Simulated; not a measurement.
Mo3WSe8

The calculation's input:

```
crystal:
  lattice:
    - [3.3207006341, 0.0, 0.0]
    - [-1.6603503171, 2.8758111074, 0.0]
    - [0.0, 0.0, 30.3338588358]
  atoms:
    - { symbol: Mo, position: [0.6666666667, 0.3333333333, 0.0] }
    - { symbol: Mo, position: [0.3333333333, 0.6666666667, 0.7504543422] }
    - { symbol: Mo, position: [0.3333333333, 0.6666666667, 0.2495456578] }
    - { symbol: W, position: [0.6666666667, 0.3333333333, 0.5] }
    - { symbol: Se, position: [0.3333333333, 0.6666666667, 0.0550128004] }
    - { symbol: Se, position: [0.3333333333, 0.6666666667, 0.5553244921] }
    - { symbol: Se, position: [0.6666666667, 0.3333333333, 0.8054671415] }
    - { symbol: Se, position: [0.6666666667, 0.3333333333, 0.3045579515] }
    - { symbol: Se, position: [0.3333333333, 0.6666666667, 0.9449871996] }
    - { symbol: Se, position: [0.3333333333, 0.6666666667, 0.4446755079] }
    - { symbol: Se, position: [0.6666666667, 0.3333333333, 0.6954420485] }
    - { symbol: Se, position: [0.6666666667, 0.3333333333, 0.1945328585] }
basis:
  ecutwfc: 420
kpoints:
  mp_grid: { grid: [12, 12, 1] }
  band_path:
    path:
      - [[0.0, 0.0, 0.0], [0.5, 0.0, 0.0], [0.33333333, 0.33333333, 0.0], [0.0, 0.0, 0.0], [0.0, 0.0, 0.5], [0.5, 0.0, 0.5], [0.33333333, 0.33333333, 0.5], [0.0, 0.0, 0.5]]
      - [[0.5, 0.0, 0.5], [0.5, 0.0, 0.0]]
      - [[0.33333333, 0.33333333, 0.5], [0.33333333, 0.33333333, 0.0]]
    npoints: 10
hamiltonian:
  xc: pbe
scf:
  occupations: { method: gaussian, width: 0.02 }
  n_extra_bands: 30
output:
  forces: true
  stress: true
  eigenvalues: true
  populations: true
  dos: { projected: true, de: 0.02, nscf_kmesh: { grid: [18, 18, 2] } }
  bader: false
  write_density: true
  write_potential: true
  elf: true
  volumetric_format: npy
```

Run with:

```sh
dft run input.yaml --threads 4 --pin off --max-ram 8192MiB --backend cpu --events-out ev --progress --plain --runs-dir out
```

Below, planes, directions and counts refer to the conventional cell (a = 3.32 Å, b = 3.32 Å, c = 30.33 Å, α = 90.00°, β = 90.00°, γ = 120.00°).

Space group P-6m2; a structure generated by program, which may or may not match a known phase; computed without spin polarisation.

These are results of DFT PBE, scalar-relativistic, plane waves, PAW, not measurements.

Q: Predict the valence pseudo-density and electron localisation function between the atoms.

A: Mo–Se (2.54 Å): the density is about 0.52 e/Å³ at the midpoint; the ELF is about 0.50 at the midpoint.
W–Se (2.55 Å): the density is about 0.54 e/Å³ at the midpoint; the ELF is about 0.55 at the midpoint.

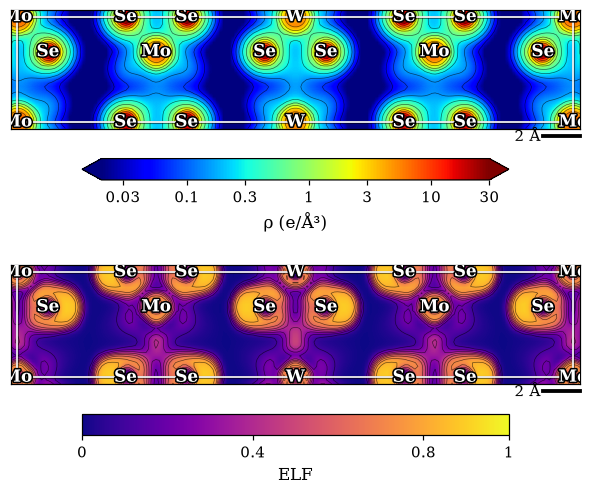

Computed valence pseudo-density and electron localisation function on the (110) plane of the conventional cell, in this order. 

Timing: the PBE single point behind this (12 atoms in its input) took 2.8 min of wall time on 4 threads of Arm Neoverse V2, with a peak memory of 2.3 GiB. The host was shared, and the program was a development build.
